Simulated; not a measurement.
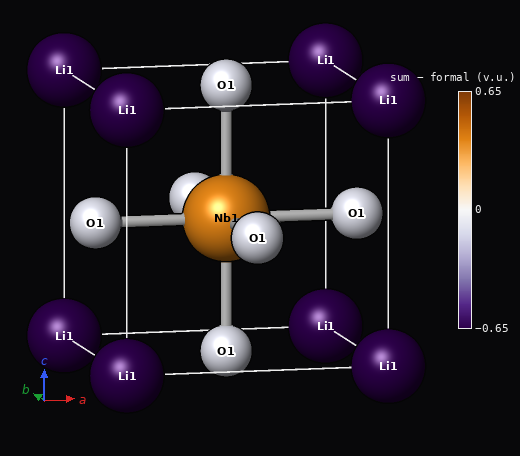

Atoms of LiNbO₃ (Pm-3m) coloured by their computed bond-valence sum less the size of their formal valence (view slightly off an axis).

Bond valence s = exp((R0 − d)/b), R0 fitted to published crystal structures with b = 0.37 Å, summed over all anions within 5 Å; R0 in Å: Li+–O 1.449; Nb5+–O 1.908.

The cell is taken from the end point of a relaxation with DFT, LDA, plane waves, PAW; the starting structure was generated, so it need not be a known form of this composition.

```
Li Nb O
1.0
     3.90031    0.00000    0.00000
     0.00000    3.90031    0.00000
     0.00000    0.00000    3.90031
Li Nb O
1 1 3
Direct
  0.00000 0.00000 0.00000
  0.50000 0.50000 0.50000
  0.50000 0.50000 0.00000
  0.50000 0.00000 0.50000
  0.00000 0.50000 0.50000
```

Site labels: Li1 at 0.000, 0.000, 0.000; Nb1 at 0.500, 0.500, 0.500; O1 at 0.500, 0.500, 0.000.

Question: Which site departs most from its formal valence?

Answer: Li1, whose sum is 0.35 against 1: by this sum it is underbonded.

Question: Give the sums of all sites.

Answer:
| site | x, y, z | formal valence | bond-valence sum | difference |
| --- | --- | --- | --- | --- |
| Li1 | 0.000, 0.000, 0.000 | +1 | 0.35 | -0.65 |
| Nb1 | 0.500, 0.500, 0.500 | +5 | 5.39 | 0.39 |
| O1 | 0.500, 0.500, 0.000 | −2 | 1.91 | -0.09 |

Question: Is the structure strained by this measure?

Answer: The global instability index (root mean square of the differences over all atoms) is 0.34 v.u.: above 0.2, which by the usual rule of thumb marks a strained structure, or a parameter that doesn't suit the bond. Cells relaxed with LDA tend to have short bonds, which raises the sums.

Cost: the LDA relaxation behind this (5 atoms in its input) needed 4.1 s (wall time) on 2 threads of AMD EPYC 7R13 (Zen 3), with a peak memory of 0.48 GiB. The command was `dft run input.yaml --threads 2 --pin off --max-ram 29491MiB --backend cpu --events-out ev --progress --plain --runs-dir out`. The host was shared with other jobs. The program was a development build.
